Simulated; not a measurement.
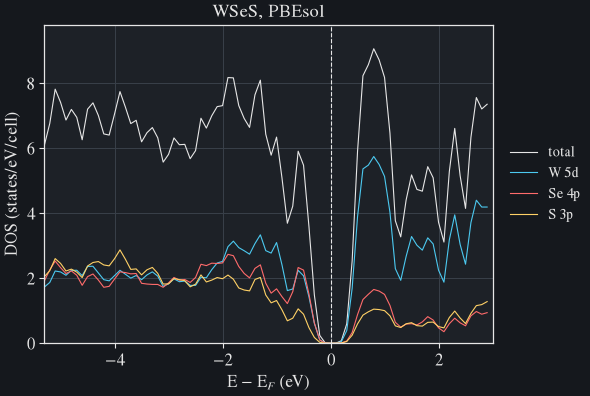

Density of states. Energies are counted from the Fermi level. The partial curves are projected on Löwdin-orthogonalised atomic shells.

System: WSeS (amorphous cell), 9 atoms in the cell.

```
W Se S
1.0
     5.60252   -1.24229   -1.54113
    -1.06072    5.91275    0.24582
    -1.37001    0.30774    5.97623
W Se S
3 3 3
Direct
  0.31842 0.84537 0.04777
  0.05267 0.85051 0.31180
  0.88624 0.43629 0.03820
  0.92733 0.61289 0.66945
  0.47671 0.07886 0.72840
  0.13355 0.14579 0.02856
  0.31329 0.61253 0.38665
  0.80002 0.11388 0.32014
  0.61133 0.62747 0.02942
```

Computed with an electronic-structure code: DFT PBEsol, scalar-relativistic, plane waves, PAW, no spin polarisation, 7×6×6 k mesh, Gaussian smearing of 0.02 eV.

**Metal or insulator, going by the density of states?**

There is a gap; over the k points computed it is 0.61 eV.

**Which states form the band edges?**

By projected weight, the top eV of the valence band is W 5d (45 %), Se 4p (35 %) and S 3p (20 %); the bottom eV of the conduction band is W 5d (65 %), Se 4p (20 %) and S 3p (10 %).

Spin-orbit coupling is left out, which matters for W.

Timing: the PBEsol single point behind this (9 atoms in its input) took 88 s of wall time on 2 threads of Intel Xeon Platinum 8259CL (Skylake/Cascade Lake). The command was `dft run input.yaml --threads 2 --pin off --max-ram 4096MiB --backend cpu --events-out ev --progress --plain --runs-dir out`. The host was shared with other jobs. The program was a development build.
